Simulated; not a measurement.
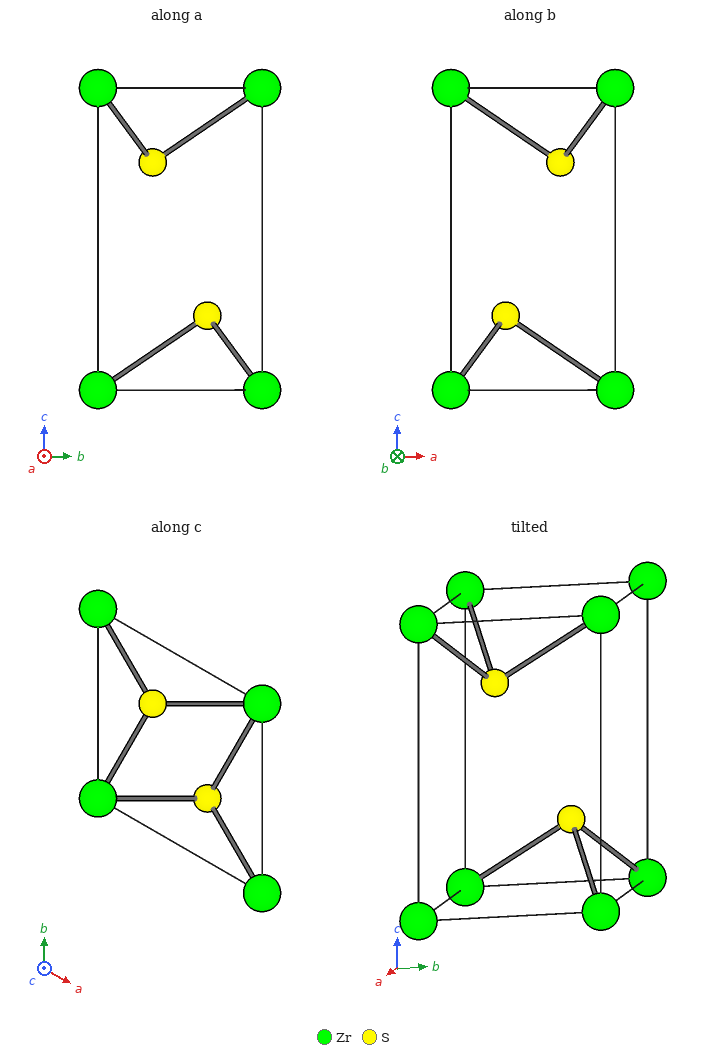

Structure drawing (ball-and-stick), viewed along the a axis, along the b axis, along the c axis and slightly off an axis. The conventional unit cell is drawn as a box.

Lattice parameters: a = 3.6744 Å, b = 3.6744 Å, c = 5.8569 Å, α = 90.000°, β = 90.000°, γ = 120.000°.

> Give the structure in the form of a CIF in P1 with every atom of the cell, with free fractional coordinates to two decimals.

```cif
data_structure
_symmetry_space_group_name_H-M 'P 1'
_symmetry_Int_Tables_number 1
_cell_length_a 3.6744
_cell_length_b 3.6744
_cell_length_c 5.8569
_cell_angle_alpha 90.000
_cell_angle_beta 90.000
_cell_angle_gamma 120.000
_cell_volume 68.48
loop_
_atom_site_label
_atom_site_type_symbol
_atom_site_fract_x
_atom_site_fract_y
_atom_site_fract_z
_atom_site_occupancy
Zr1 Zr 0.00 0.00 0.00 1
S1 S 0.3333 0.6667 0.25 1
S2 S 0.6667 0.3333 0.75 1
```

It derives from a structure type filled with these elements by a generator (whether the compound takes this form wasn't checked). Earlier steps of the study may have refined or changed the cell and positions. The program was used for an electronic-structure calculation on it.

Timing: the PBE single point behind this (3 atoms in its input) took 1.6 s of wall time on 2 threads of Intel Xeon Platinum 8488C (Sapphire Rapids). Command: `dft run input.yaml --threads 2 --pin off --max-ram 2211MiB --backend cpu --events-out ev --progress --plain --runs-dir out`. The host was shared, and the program was a development build.
